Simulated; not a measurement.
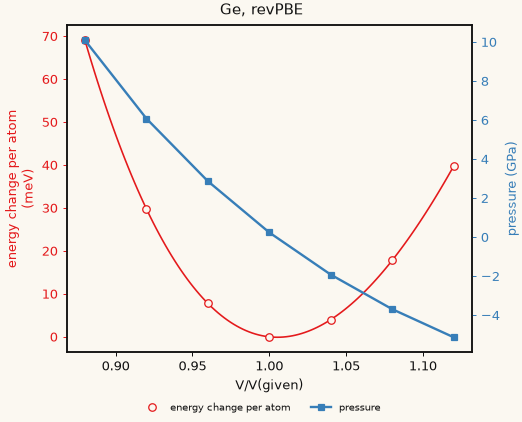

The plot gives the computed energy change per atom and pressure against V/V(given) for Ge, space group Fm-3m (No. 225).

Starting cell:
```
CELL_PARAMETERS angstrom
0.00000 2.15177 2.15177
2.15177 0.00000 2.15177
2.15177 2.15177 0.00000
ATOMIC_POSITIONS crystal
Ge 0.00000 0.00000 0.00000
```

How it was computed, with an electronic-structure code: plane-wave DFT, scalar-relativistic PAW made under PBE with cores redone for the functional, no dispersion; the given relaxed cell is scaled uniformly, energy at zero smearing counts from the unscaled cell, pressure at the given Fermi-Dirac smearing is positive in compression. Level: revPBE, no spin polarisation.

- wave cutoff: 420 eV
- smearing width: 0.1 eV
- k mesh: 14×14×14

V(given) is 19.93 Å³/atom.

> What equilibrium volume and bulk modulus follow from the curve?

A third-order Birch–Murnaghan fit gives V0 = 20.03 Å³/atom, B0 = 58 GPa and B′ = 3.7.

> Read off the course of the pressure.

It falls from 10.09 GPa at V/V(given) 0.88 to −5.13 GPa at 1.12, and changes sign near 1.00.

The computed values:

```csv
V/V(given),energy change per atom (meV),pressure (GPa)
0.88,69.04,10.09
0.92,29.77,6.08
0.96,7.82,2.87
1.00,0.00,0.24
1.04,3.98,-1.92
1.08,17.80,-3.69
1.12,39.73,-5.13
```

Timing: 7 timed runs behind this (revPBE equation of state) took 0.81 to 1.5 s of wall time each (median 1.2 s), on 2 threads of Intel Xeon Platinum 8488C (Sapphire Rapids). Launch command: `dft run input.yaml --threads 2 --pin off --max-ram 5120MiB --backend cpu --events-out ev --progress --plain --runs-dir out`. The hosts were shared with other jobs. The program was a development build.
